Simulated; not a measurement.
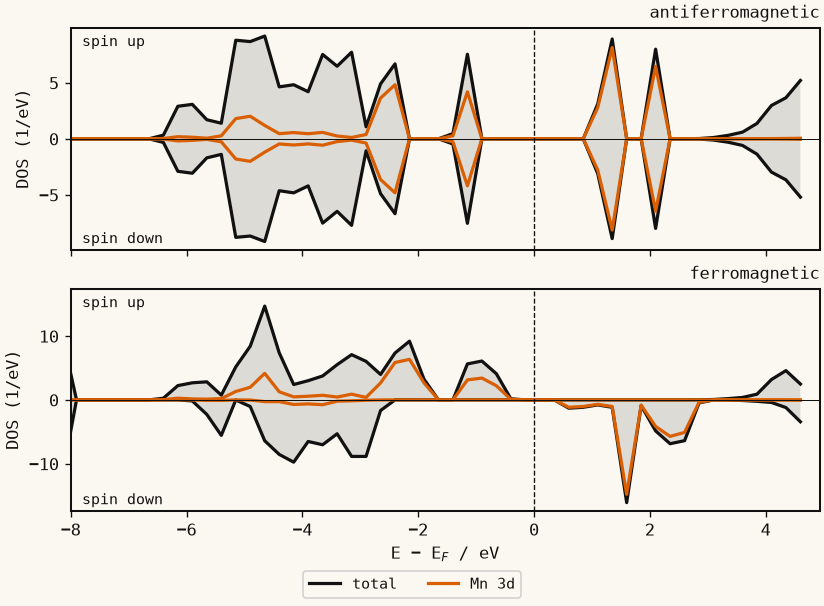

Spin-resolved densities of states of CsMnCl$_{3}$, space group P6_3/mmc, 10 atoms in the cell, a structure borrowed from another compound, in two magnetic states on the same cell (spin down negative; each from its own Fermi level). Level of theory: DFT with PBE, PAW plane waves, spin-polarised, 4×4×4 k mesh, Fermi-Dirac smearing of 0.021 eV.

Question: How does the magnetic order change the electronic structure?

Answer: Antiferromagnetic: net moment 0.0 μB, local moments 9.4 μB in all, gap 2.12 eV; ferromagnetic: net moment 10.0 μB, local moments 10.0 μB in all, gap 0.94 eV.

Question: Which of these states is lowest in energy?

Answer: The antiferromagnetic one; the ferromagnetic state lies 17 meV an atom higher. Other orders weren't compared here.

The structure was built from a prototype or by substitution, so it need not be a known phase.

Timing: of two timed runs behind this (inputs of 10 atoms), the shorter took 57 s of wall time and the longer 1.8 min, on 2 threads (processor not recorded). The program was a development build.
